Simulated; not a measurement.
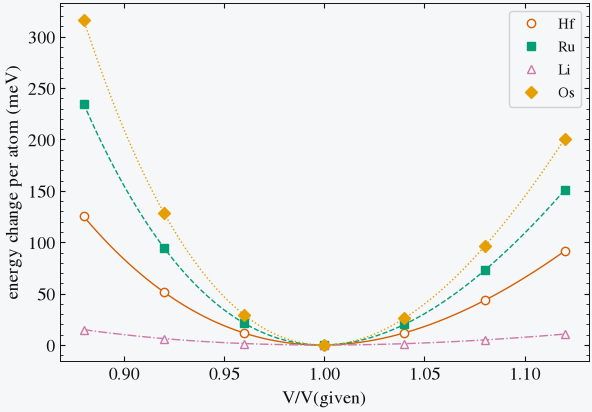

The figure shows the energy change per atom against V/V(given), with one curve for each element, for Hf, Li, Os and Ru (all in space group P6_3/mmc (No. 194)).

Computed with an electronic-structure code: plane-wave DFT, scalar-relativistic PAW made under PBE with cores redone for the functional, no dispersion; the given relaxed cell is scaled uniformly, energy at zero smearing counts from the unscaled cell, pressure at the given Fermi-Dirac smearing is positive in compression. Level: RPBE, no spin polarisation.

- wave cutoff: 420 eV
- smearing width: 0.1 eV

Settings that differ: Hf: k mesh 18×18×10; Ru: k mesh 22×22×12; Li: k mesh 13×13×7; Os: k mesh 21×21×12; V(given) differs: Hf 23.17 Å³/atom, Ru 13.98 Å³/atom, Li 21.06 Å³/atom, Os 14.43 Å³/atom.

Question: Order the curves by fitted bulk modulus, smallest first.

Answer: Li 13, Hf 102, Ru 295, Os 383 GPa.

Cost: 28 timed runs behind this (RPBE equation of state; inputs of 2 atoms) needed 0.71 to 6.1 s of wall time each (median 2.5 s), on 2 to 4 threads (processor not recorded). The program was a development build.
